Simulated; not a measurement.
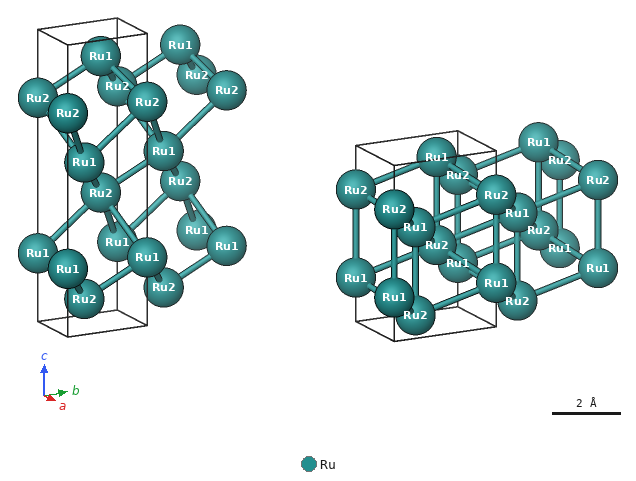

Two geometries of a crystal of Ru (built on the Sb_166 type) (coarse preliminary run), drawn at one scale. One is the start of a relaxation, the other its converged end. A ball-and-stick model of the conventional cell (3 times the calculation's cell), repeated 1 × 2 × 1 with one cell outlined, seen slightly off an axis. Lengths and directions refer to the drawn axes.

Computed with DFT PBE, scalar-relativistic, plane waves, PAW. Set-up: plane-wave cutoff 420 eV; k-point mesh 6 × 6 × 6; occupations gaussian; smearing width 0.1 eV; no spin polarisation; cell and atoms relaxed; force threshold 0.04 eV/Å; at most 70 steps.

**Which of the two is the end point?**

The right one is the relaxed one. Case: Sb type (R-3m, No. 166). The largest moves relative to the cell, 0.086 Å, are those of Ru1 and Ru2. Ru2 goes along −c. The drawn cell changes as follows: a = b 3.361 → 4.313 Å (+28.3 %), c 8.777 → 5.290 Å (−39.7 %); the volume changes by −0.7 %. Near-neighbour distances that change, for instance: Ru1–Ru2 4.676 → 2.645 Å, Ru1–Ru2 (another image) 4.101 → 2.644 Å, Ru1–Ru2 (another image) 2.269 → 2.642 Å, Ru1–Ru2 (another image) 2.613 → 2.642 Å. New near contacts form: Ru1–Ru2 (4.10 → 2.64 Å), Ru1–Ru2 (4.68 → 2.65 Å). Among the angles between lasting bonds that change: Ru2–Ru1–Ru2 80.1° → 109.4°, Ru2–Ru1–Ru2 91.7° → 70.6°, Ru2–Ru1–Ru2 95.6° → 109.5°. The space group (tolerance 0.01 Å) goes from R-3m (No. 166) to Im-3m (No. 229). The energy falls by 811 meV per atom in 23 accepted moves (27 points after the start). The largest force component goes from 2 to 0.0016 eV/Å. The pressure goes from 40.27 to 0.09 GPa. The line search rejected the trial steps at points 14, 22 of the run, counted from 0. The SCF was repeated twice at an unchanged geometry on a basis and grid sized afresh for the cell, which shifted the energy by 89.6 meV per atom at most. The run took about 14 core-seconds on a shared host.
